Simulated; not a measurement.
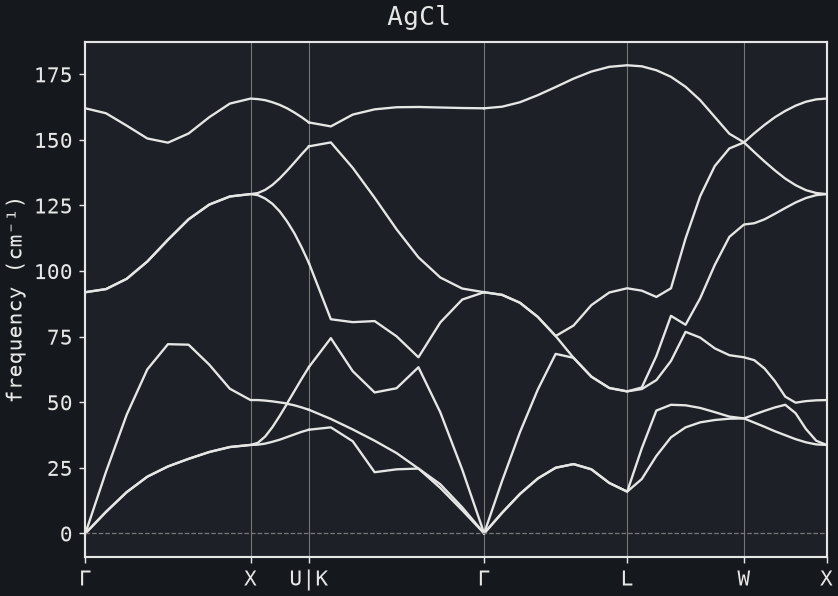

The figure shows the phonon dispersion along Γ–X–U|K–Γ–L–W–X for AgCl, space group Fm-3m (No. 225) (cell built by us, not taken from a database). Imaginary frequencies are drawn as negative.

Cell as given: a = 3.968 Å, b = 3.968 Å, c = 3.968 Å, α = 60.00°, β = 60.00°, γ = 60.00°; 2 atoms.

Computed with an electronic-structure code: harmonic phonon frequencies at points of high symmetry, interpolated from the force constants of a q mesh with the long-range term in polar insulators, imaginary frequencies are negative; plane waves with PAW datasets, Γ-centred k mesh. Level: PBE, no spin polarisation.

wave cutoff 420 eV; k mesh 8×8×8; occupations fixed; pressure 0 GPa; phonon method linear response; q mesh 4×4×4.

This calculation gives: highest frequency on the path 178.4 cm⁻¹ and lowest frequency at U 39.5 cm⁻¹.

Now Ag is replaced by Li on all its sites, which gives LiCl in the same structure (cell of 17.08 Å³/atom against 22.09). Predict the effect.

The highest frequency on the path rises from 178.4 to 387.4 cm⁻¹ (+117 %) and the lowest frequency at U rises from 39.5 to 125.0 cm⁻¹ (+216 %).

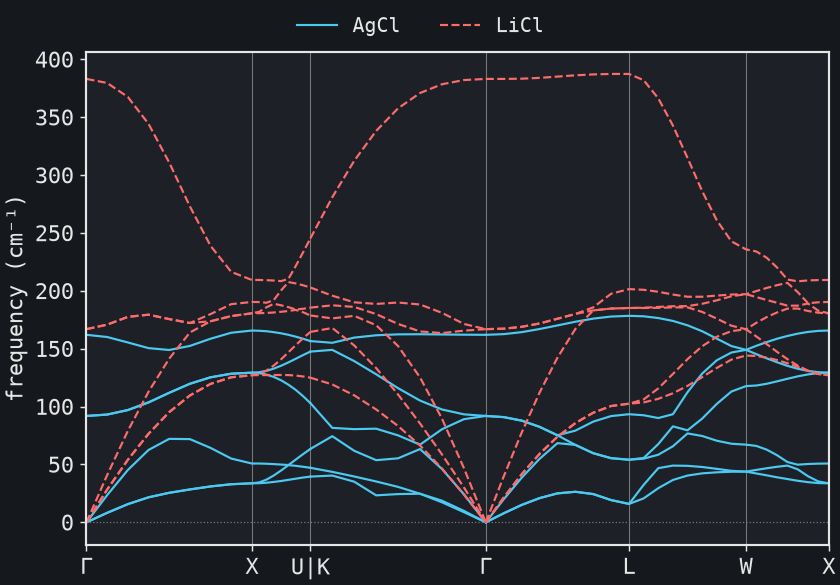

The two results together.

Cost: of two timed runs behind this (PBE phonon), the shorter took 2.2 min of wall time and the longer 6.8 min, on one thread of Arm Neoverse V1. Launch command: `dft run input.yaml --threads 1 --pin off --max-ram 2560MiB --backend cpu --events-out ev --progress --plain --runs-dir out`. The hosts were shared, so the times are rough. The program was a development build.
